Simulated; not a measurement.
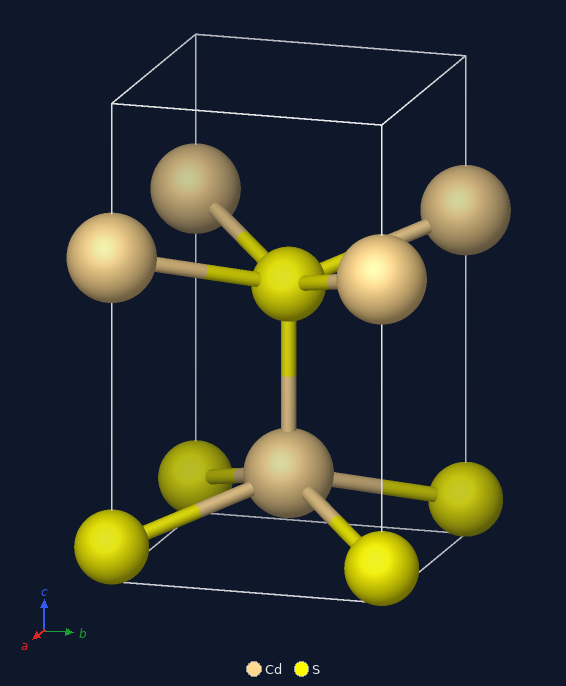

Drawn in the ball-and-stick manner and seen slightly off an axis. The parallelepiped is the conventional unit cell. Cell: a = 3.72 Å, b = 3.72 Å, c = 6.50 Å, α = 90.00°, β = 90.00°, γ = 90.00°.

The cell started as a structure type filled with these elements by a generator (whether the compound takes this form wasn't checked). Earlier steps of the study may have refined or changed the cell and positions. An electronic-structure calculation with the program was run on it.

Q: Characterise what is shown.

A: The stoichiometry is CdS. Space group I4mm (No. 107), lattice body-centred tetragonal. Cell content: 2 Cd, 2 S, that is 2 formula units. About every Cd there are five S at about 2.6 to 2.7 Å. The neighbours of S are five Cd at about 2.6 to 2.7 Å. The bonds build a three-dimensional framework.

All computed values are from DFT r2SCAN, scalar-relativistic, plane waves, PAW. Settings: plane-wave cutoff 500 eV, k-points about 0.17 Å⁻¹ apart, Gaussian smearing of 0.02 eV, no spin polarisation.

Q: What is the band gap, if any?

A: A semiconductor at this level, with a gap of 0.90 eV, indirect.

Q: What net charge does each kind of atom have (Bader)?

A: Cd +1.00 e; S -1.00 e.

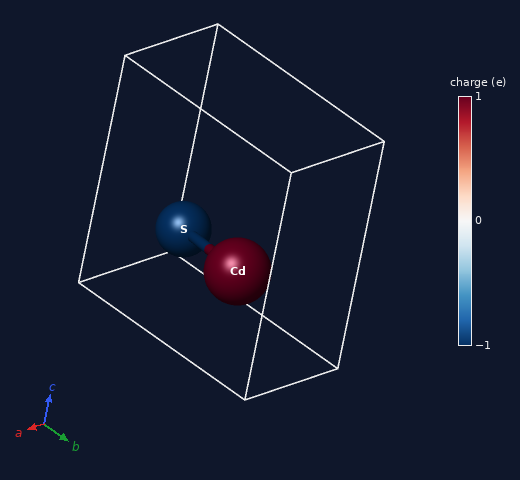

The atoms coloured by those charges. The run's cell of 2 atoms is drawn in a reduced setting, so axes and origin can differ from the first picture.

Q: Is the structure relaxed at this level of theory?

A: No. The largest force is 0.03 eV/Å. The pressure is -1.7 GPa, so the cell would contract.

The r2SCAN single point behind this (2 atoms in its input) took 57 s of wall time on one thread of Intel Xeon Gold 6455B (Sapphire Rapids), with a peak memory of 0.82 GiB. Launch command: `dft run input.yaml --threads 1 --pin off --max-ram 2048MiB --backend cpu --events-out ev --progress --plain --runs-dir out`. The host was shared with other jobs. The program was a development build.
